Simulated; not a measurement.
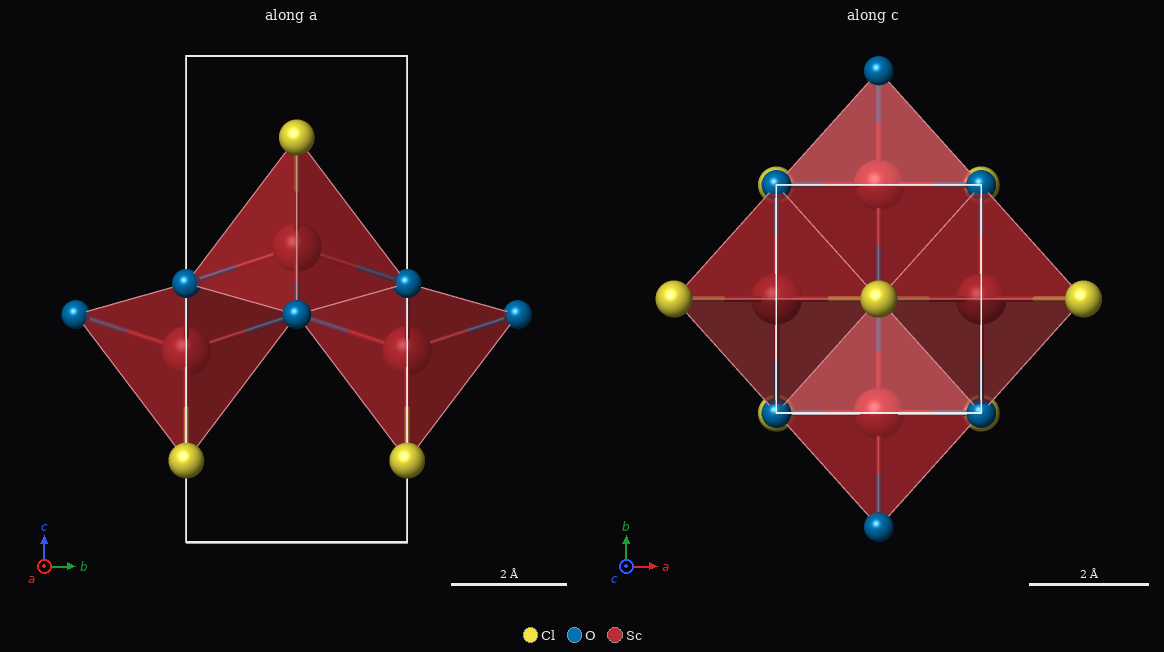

Figure: polyhedral view along the a axis and along the c axis. Thin lines show the conventional unit cell, with boundary atoms drawn in all their periodic places. A few atoms beyond the faces are included.

ScClO, space group Pmmn (No. 59), a = 3.46 Å, b = 3.85 Å, c = 8.48 Å, α = 90.00°, β = 90.00°, γ = 90.00°.

Theory: DFT, PAW plane waves, r2SCAN. Numerical settings: plane waves to 500 eV, Brillouin-zone sampling on a 7×7×3 mesh, Fermi-Dirac smearing of 0.1 eV, no spin polarisation.

### Classify it as metallic or gapped, with the value.

An insulator at this level, with a gap of 4.12 eV on the k-mesh (the true edges may lie between mesh points, so the gap can be somewhat smaller).

### Give the pressure and its sign.

The computed pressure is 2.4 GPa (compressed: it would expand). The stress isn't hydrostatic: its largest component is 7.0 GPa in size.

The model is a generated cell, made by putting these elements into a known structure type (the compound may or may not exist in this form); its atoms and cell weren't optimised. It went into a calculation with the program.

At this level of theory the cell isn't at rest (forces up to 1.8 eV/Å), so its distances can differ from those at equilibrium, the more so the softer the solid.

Run time: the run behind this (6 atoms in its input) took 44 s on one thread (processor not recorded). The program was a development build.
